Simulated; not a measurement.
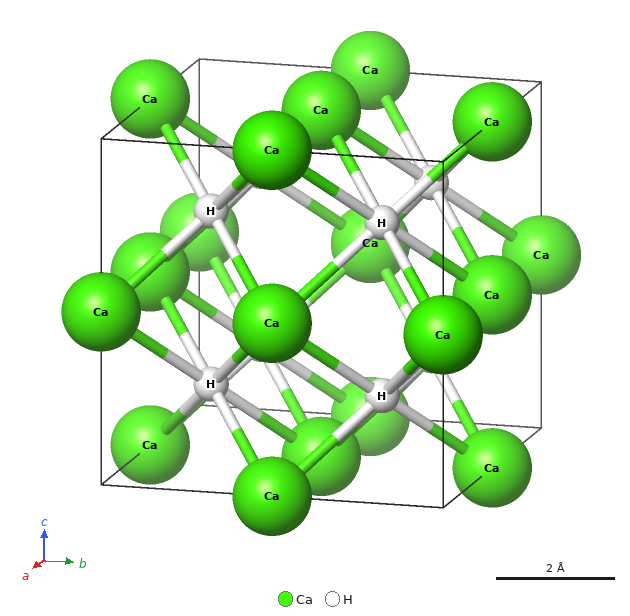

The figure gives a ball-and-stick picture of the atoms, viewed slightly off an axis. The frame is the conventional unit cell; atoms at its boundary are shown with their periodic copies. Cell: a = 6.08 Å, b = 6.08 Å, c = 6.08 Å, α = 90.00°, β = 90.00°, γ = 90.00°.

Starting structure: a random cell made by a generator, so it need not be a real form of the compound. Earlier steps of the study may have refined or changed the cell and positions. An electronic-structure calculation with the program was run on it.

**Caption:**

The solid is Ca$_{3}$H$_{4}$. It is body-centred cubic, space group Im-3m (No. 229). Cell content 6 Ca, 8 H; Z = 2. Around each Ca lie eight H in a cubic arrangement at about 2.6 Å. About every H there are six Ca at about 2.6 Å. The bonds build a three-dimensional framework.

Computational set-up: DFT PBE, scalar-relativistic, plane waves, PAW, a basis cut at 420 eV, k-points about 0.15 Å⁻¹ apart, Gaussian smearing of 0.1 eV, no spin polarisation.

**Classify it as metallic or gapped, with the value.**

No gap: in this calculation bands cross the Fermi level.

**List the Bader charges.**

Ca +1.11 e; H -0.83 e.

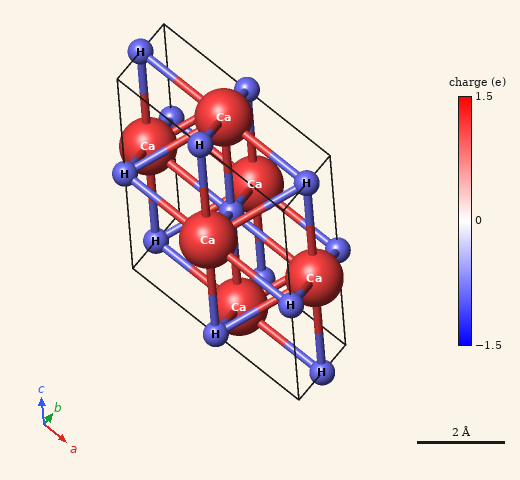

The atoms coloured by those charges. The run's cell of 7 atoms is drawn, so axes and origin can differ from the first picture.

**Do the forces and the stress vanish for this geometry?**

Yes. All forces vanish to within 0.01 eV/Å. The pressure is 0.0 GPa, close to zero.

The PBE single point behind this (7 atoms in its input) needed 42 s (wall time) on one thread of Arm Neoverse V2, with a peak memory of 0.44 GiB. Launch command: `dft run input.yaml --threads 1 --pin off --max-ram 2048MiB --backend cpu --events-out ev --progress --plain --runs-dir out`. The host was shared, and the program was a development build.
